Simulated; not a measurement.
## EuF$_{2}$: a changed input and its effect

System: EuF$_{2}$ (Fm-3m, 24 atoms in the cell).
Method of the first run: DFT, PBE, plane waves, PAW, Ueff = 8 eV on Eu f, spin-polarised.

The structure was built on a prototype by a generator; it need not be a known phase. Text and figures count atoms from 1; the logs count them from 0 in places.

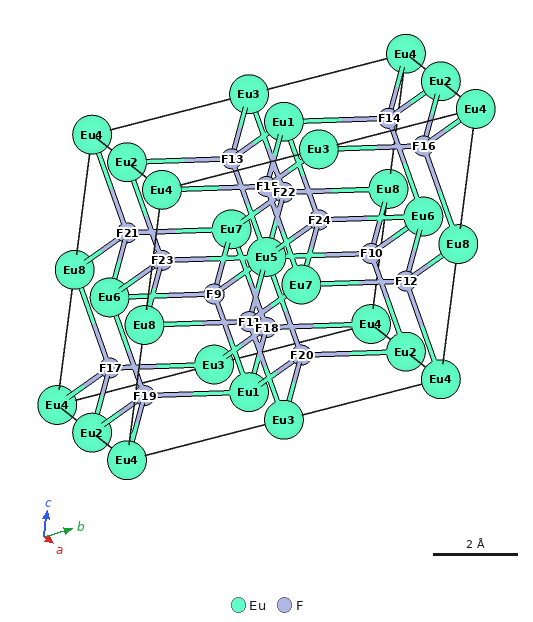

**Figure 1.** The input geometry (ball-and-stick view of the cell of the calculation, seen slightly off an axis; atoms are numbered from 1 in the order of the input). An atom can appear more than once, as a periodic image.

The input, the first run:
```yaml
crystal:
  lattice:
    - [0.0, 5.9052917669, -5.9052917669]
    - [5.9052917669, 5.9052917669, 0.0]
    - [5.9052917669, 0.0, -5.9052917669]
  atoms:
    - { symbol: Eu, position: [0.5, 0.5, 0.0], spin: 7.47 }
    - { symbol: Eu, position: [0.5, 0.0, 0.0], spin: 7.47 }
    - { symbol: Eu, position: [1.0, 0.5, 0.0], spin: 7.47 }
    - { symbol: Eu, position: [1.0, 0.0, 0.0], spin: 7.47 }
    - { symbol: Eu, position: [0.5, 0.5, 0.5], spin: 7.47 }
    - { symbol: Eu, position: [0.5, 0.0, 0.5], spin: 7.47 }
    - { symbol: Eu, position: [1.0, 0.5, 0.5], spin: 7.47 }
    - { symbol: Eu, position: [1.0, 0.0, 0.5], spin: 7.47 }
    - { symbol: F, position: [0.375, 0.375, 0.375] }
    - { symbol: F, position: [0.375, 0.875, 0.375] }
    - { symbol: F, position: [0.875, 0.375, 0.375] }
    - { symbol: F, position: [0.875, 0.875, 0.375] }
    - { symbol: F, position: [0.375, 0.375, 0.875] }
    - { symbol: F, position: [0.375, 0.875, 0.875] }
    - { symbol: F, position: [0.875, 0.375, 0.875] }
    - { symbol: F, position: [0.875, 0.875, 0.875] }
    - { symbol: F, position: [0.125, 0.125, 0.125] }
    - { symbol: F, position: [0.125, 0.625, 0.125] }
    - { symbol: F, position: [0.625, 0.125, 0.125] }
    - { symbol: F, position: [0.625, 0.625, 0.125] }
    - { symbol: F, position: [0.125, 0.125, 0.625] }
    - { symbol: F, position: [0.125, 0.625, 0.625] }
    - { symbol: F, position: [0.625, 0.125, 0.625] }
    - { symbol: F, position: [0.625, 0.625, 0.625] }
basis:
  ecutwfc: 420
  xc_grid: 2
kpoints:
  mp_grid: { grid: [2, 2, 2], shift: [0.0, 0.0, 0.0] }
hamiltonian:
  xc: pbe
  hubbard: { sites: [{ species: Eu, l: f, u_eff: 8.0 }], double_counting: fll }
scf:
  occupations: { method: gaussian, width: 0.02 }
  lower_state_search: "off"
output:
  forces: true
  eigenvalues: true
  stress: true
magnetization:
  spin_polarized: true
```

Command:
```bash
dft run input.yaml --threads 8 --pin off --max-ram 14336MiB --backend cpu --events-out ev --progress --plain --runs-dir out
```

Hardware: 8 threads of AMD EPYC (Zen 5), 32 GiB of memory available, shared host.

Output, shortened to warnings, some set-up lines, iterations and results (the first run):
```
Basis set: ecut = 420 eV, 7991 PW (Γ), exchange–correlation on 120×120×120 points (8 copies of the dense FFT grid, shifted against one another)
Symmetry: 384 space group operations
k-points: 3 of 8
Initial density: superposition of atomic densities (chi_scale 0.1, normalization cell)
[...]
SCF iter   1: F=—  HF=-83103.537946 eV  |F-HF|=—  |Δ(HF+E_count)|=         —  Δρ=2.81e-1 (↑2.81e-1 ↓2.11e-1)  dr2=4.99e1  dr2_m=2.20e2  M=56.000 μB ∫|m|=57.361 μB  β_m=1.00  …
SCF iter   2: F=—  HF=-83049.499132 eV  |F-HF|=—  |Δ(HF+E_count)|=    5.40e1  Δρ=5.69e-2 (↑5.69e-2 ↓2.61e-2)  dr2=1.25e1  dr2_m=4.74e0  M=56.000 μB ∫|m|=56.770 μB  β_m=1.00  …
SCF iter   3: F=—  HF=-83066.471679 eV  |F-HF|=—  |Δ(HF+E_count)|=    1.70e1  Δρ=1.63e-2 (↑1.63e-2 ↓1.26e-2)  dr2=2.32e0  dr2_m=1.01e-1  M=56.000 μB ∫|m|=56.624 μB  β_m=1.00  …
SCF iter   4: F=—  HF=-83085.358430 eV  |F-HF|=—  |Δ(HF+E_count)|=    1.89e1  Δρ=7.28e-3 (↑7.28e-3 ↓3.15e-3)  dr2=1.60e-1  dr2_m=6.61e-2  M=56.000 μB ∫|m|=56.594 μB  β_m=0.30 …
SCF iter   5: F=—  HF=-83099.323593 eV  |F-HF|=—  |Δ(HF+E_count)|=    1.40e1  Δρ=5.28e-3 (↑5.28e-3 ↓5.23e-3)  dr2=6.92e-2  dr2_m=8.16e-2  M=56.000 μB ∫|m|=56.563 μB  β_m=0.30 …
[... 5 lines ...]
SCF iter  11: F=—  HF=-83110.535211 eV  |F-HF|=—  |Δ(HF+E_count)|=   6.65e-4  Δρ=1.19e-4 (↑1.19e-4 ↓1.13e-4)  dr2=1.48e-4  dr2_m=1.46e-7  M=56.000 μB ∫|m|=56.502 μB  β_m=0.74 …
SCF iter  12: F=—  HF=-83110.535242 eV  |F-HF|=—  |Δ(HF+E_count)|=   3.12e-5  Δρ=1.76e-5 (↑1.20e-5 ↓1.76e-5)  dr2=2.48e-6  dr2_m=5.19e-7  M=56.000 μB ∫|m|=56.502 μB  β_m=0.87 …
SCF iter  13: F=—  HF=-83110.535921 eV  |F-HF|=—  |Δ(HF+E_count)|=   6.79e-4  Δρ=2.26e-6 (↑2.26e-6 ↓1.09e-6)  dr2=2.01e-8  dr2_m=7.49e-9  M=56.000 μB ∫|m|=56.502 μB  β_m=0.90 …
SCF iter  14: F=-83110.535921 eV  HF=-83110.535921 eV  |F-HF|=2.33e-9  |Δ(HF+E_count)|=   9.06e-8  Δρ=3.32e-7 (↑3.32e-7 ↓1.36e-7)  dr2=3.81e-10  dr2_m=1.55e-10  M=56.000 μB …
SCF 1 converged in 14 iterations: F = -83110.535921 eV  dr2 = 3.81e-10
SCF converged after 14 iterations
Magnetization: 56.0000 μB (152.0000 up, 96.0000 down)
Absolute magnetization: 56.5018 μB (∫|ρ↑−ρ↓|, with the PAW one-centre terms)
Spin contamination: 0.0417 ħ² per cell (⟨S²⟩ above its minimum at these occupations)
Per-site moments (μB) at R_I (Å): [(6.788978885682415, 1.0547898666719895), (6.788978885682415, 1.0547898666719895), (6.788978885682415, 1.0547898666719895), (6.788978885682415, 1.0547898666719895), (6.788978885682415, 1.0547898666719895), (6.788978885682415, 1.0547898666719895), …
Free energy (F): -83110.535921 eV
Harris-Foulkes:  -83110.535921 eV  (|F-HF|=2.33e-9)
Internal energy: -83110.535921 eV  (E = F + TS)
E sigma→0 (E₀):  -83110.535921 eV
Fermi energy:    9.002702 eV
--- Per-component energies (eV) ---
  E_band       = -614.718949
  E_kinetic    = 6098.290552
  E_local      = -24893.350315  (includes V_loc(G=0)·N_el)
  E_nonlocal   = 5056.845122
  E_hartree    = 9752.923399
  E_xc         = -2692.723291
  E_vxc        = -3256.561797  (∫ρ·V_xc dr)
  E_hubbard    = 0.676736  (on-site DFT+U / exact-exchange correction)
  E_vhub       = -222.997088  (the Hubbard potential's part of the band-sum identity)
  E_paw        = -54361.950199  (= ΣΔE_a)
  E_vpaw       = -2902.823085  (= ΣTr[D̂ρ^β])
  E_aug_tail   = 0.032805  (compensation charges beyond the density's cutoff)
  E_ewald      = -22071.280730
  E_smearing   = -0.000000  (= −TS)
  E_closure    = -0.000000  (closes the sum)
  Σ components = -83110.535921   (vs F -83110.535921, Δ=0.00e0)
--- Forces (eV/Å), atoms counted from 1 ---
  atom   1  Eu    -0.00000000    -0.00000000    -0.00000000
  atom   2  Eu    -0.00000000    -0.00000000     0.00000000
  atom   3  Eu    -0.00000000     0.00000000    -0.00000000
  atom   4  Eu    -0.00000000     0.00000000    -0.00000000
  atom   5  Eu    -0.00000000    -0.00000000    -0.00000000
  atom   6  Eu    -0.00000000    -0.00000000    -0.00000000
[...]
```

The input of the second run differs as follows (lines with − go, lines with + come):
```diff
-  hubbard: { sites: [{ species: Eu, l: f, u_eff: 8.0 }], double_counting: fll }
+  hubbard: { sites: [{ species: Eu, l: f, u_eff: 6.0 }] }
+  populations: true
+  write_density: true
+  write_potential: true
+  elf: true
+  volumetric_format: npy
```

Predict how the results change.

The total energies belong to different models, so their difference says nothing on which is more stable or more accurate. The gap on the mesh goes from 3.47 to 2.54 eV. The pressure goes from 0.21 to 0.04 GPa. The number of SCF iterations is the same.

Output, shortened to warnings, some set-up lines, iterations and results (the second run):
```
Basis set: ecut = 420 eV, 7991 PW (Γ), exchange–correlation on 120×120×120 points (8 copies of the dense FFT grid, shifted against one another)
Symmetry: 384 space group operations
k-points: 3 of 8
Initial density: superposition of atomic densities (chi_scale 0.1, normalization cell)
[...]
SCF iter   1: F=—  HF=-83103.755451 eV  |F-HF|=—  |Δ(HF+E_count)|=         —  Δρ=2.82e-1 (↑2.82e-1 ↓2.11e-1)  dr2=5.01e1  dr2_m=2.21e2  M=56.000 μB ∫|m|=57.337 μB  β_m=1.00  …
SCF iter   2: F=—  HF=-83049.770368 eV  |F-HF|=—  |Δ(HF+E_count)|=    5.40e1  Δρ=5.72e-2 (↑5.72e-2 ↓2.61e-2)  dr2=1.27e1  dr2_m=4.76e0  M=56.000 μB ∫|m|=56.732 μB  β_m=1.00  …
SCF iter   3: F=—  HF=-83066.691337 eV  |F-HF|=—  |Δ(HF+E_count)|=    1.69e1  Δρ=1.62e-2 (↑1.62e-2 ↓1.27e-2)  dr2=2.34e0  dr2_m=9.63e-2  M=56.000 μB ∫|m|=56.588 μB  β_m=1.00  …
SCF iter   4: F=—  HF=-83085.559263 eV  |F-HF|=—  |Δ(HF+E_count)|=    1.89e1  Δρ=6.93e-3 (↑6.93e-3 ↓3.25e-3)  dr2=1.60e-1  dr2_m=6.13e-2  M=56.000 μB ∫|m|=56.559 μB  β_m=0.30 …
SCF iter   5: F=—  HF=-83099.522749 eV  |F-HF|=—  |Δ(HF+E_count)|=    1.40e1  Δρ=5.28e-3 (↑5.19e-3 ↓5.28e-3)  dr2=7.43e-2  dr2_m=7.93e-2  M=56.000 μB ∫|m|=56.527 μB  β_m=0.30 …
[... 5 lines ...]
SCF iter  11: F=—  HF=-83110.717462 eV  |F-HF|=—  |Δ(HF+E_count)|=   8.45e-4  Δρ=9.26e-5 (↑9.26e-5 ↓8.65e-5)  dr2=7.85e-5  dr2_m=8.79e-7  M=56.000 μB ∫|m|=56.466 μB  β_m=0.70 …
SCF iter  12: F=—  HF=-83110.718139 eV  |F-HF|=—  |Δ(HF+E_count)|=   6.77e-4  Δρ=1.46e-5 (↑6.49e-6 ↓1.46e-5)  dr2=3.37e-7  dr2_m=2.46e-7  M=56.000 μB ∫|m|=56.466 μB  β_m=0.85 …
SCF iter  13: F=-83110.718141 eV  HF=-83110.718141 eV  |F-HF|=2.96e-8  |Δ(HF+E_count)|=   2.30e-6  Δρ=1.47e-6 (↑1.03e-6 ↓1.47e-6)  dr2=4.10e-9  dr2_m=4.52e-9  M=56.000 μB …
SCF iter  14: F=-83110.718141 eV  HF=-83110.718141 eV  |F-HF|=1.98e-9  |Δ(HF+E_count)|=   3.52e-8  Δρ=2.88e-7 (↑2.88e-7 ↓1.70e-7)  dr2=1.65e-10  dr2_m=1.47e-10  M=56.000 μB …
SCF 1 converged in 14 iterations: F = -83110.718141 eV  dr2 = 1.65e-10
SCF converged after 14 iterations
an eigenvalue changed by more than its tolerance at an iteration that met the thresholds in force, so the SCF went on 1 time: the last check found none over its tolerance
Magnetization: 56.0000 μB (152.0000 up, 96.0000 down)
Absolute magnetization: 56.4658 μB (∫|ρ↑−ρ↓|, with the PAW one-centre terms)
Spin contamination: 0.0415 ħ² per cell (⟨S²⟩ above its minimum at these occupations)
Per-site moments (μB) at R_I (Å): [(6.787117577011002, 1.0547898666719895), (6.787117577011002, 1.0547898666719895), (6.787117577011002, 1.0547898666719895), (6.787117577011002, 1.0547898666719895), (6.787117577011002, 1.0547898666719895), (6.787117577011002, 1.0547898666719895), …
Free energy (F): -83110.718141 eV
Harris-Foulkes:  -83110.718141 eV  (|F-HF|=1.98e-9)
Internal energy: -83110.718141 eV  (E = F + TS)
E sigma→0 (E₀):  -83110.718141 eV
Fermi energy:    9.459581 eV
--- Per-component energies (eV) ---
  E_band       = -559.823251
  E_kinetic    = 6097.913309
  E_local      = -24892.000212  (includes V_loc(G=0)·N_el)
  E_nonlocal   = 5056.538630
  E_hartree    = 9751.868716
  E_xc         = -2692.677884
  E_vxc        = -3256.503551  (∫ρ·V_xc dr)
  E_hubbard    = 0.590076  (on-site DFT+U / exact-exchange correction)
  E_vhub       = -167.094290  (the Hubbard potential's part of the band-sum identity)
  E_paw        = -54361.702850  (= ΣΔE_a)
  E_vpaw       = -2902.445383  (= ΣTr[D̂ρ^β])
  E_aug_tail   = 0.032803  (compensation charges beyond the density's cutoff)
  E_ewald      = -22071.280730
  E_smearing   = -0.000000  (= −TS)
  E_closure    = 0.000000  (closes the sum)
  Σ components = -83110.718141   (vs F -83110.718141, Δ=0.00e0)
--- Forces (eV/Å), atoms counted from 1 ---
  atom   1  Eu     0.00000000    -0.00000000     0.00000000
  atom   2  Eu     0.00000000    -0.00000000     0.00000000
  atom   3  Eu     0.00000000     0.00000000    -0.00000000
[...]
```

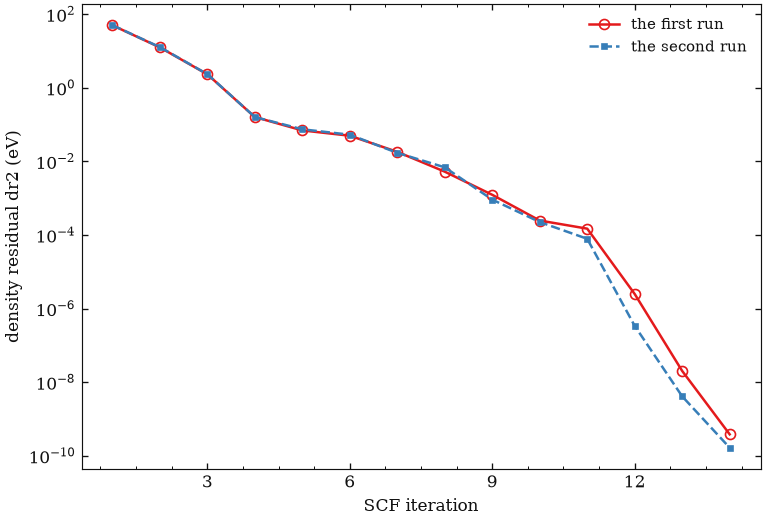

**Figure 2.** Convergence of the two runs: density residual dr2 against the SCF iteration. The first run takes 14 iterations in all, and the second run takes 14.

The two runs side by side:

```csv
quantity,the first run,the second run
outcome,converged,converged
free energy per atom (eV),−3462.9390,−3462.9466
gap on the mesh (eV),3.47,2.54
net moment of the cell (μB),56.00,56.00
absolute moment of the cell (μB),56.50,56.47
pressure (GPa),0.21,0.04
largest force (eV/Å),0.000,0.000
SCF iterations,14,14
irreducible k-points,3,3
plane waves at Γ,7991,7991
wall time (shared host),3.6 s,4.4 s
```

For both runs: DFT+U on an f shell has many self-consistent states, and spin–orbit coupling is left out here. For the second run: The electronic state found may not be the lowest one.
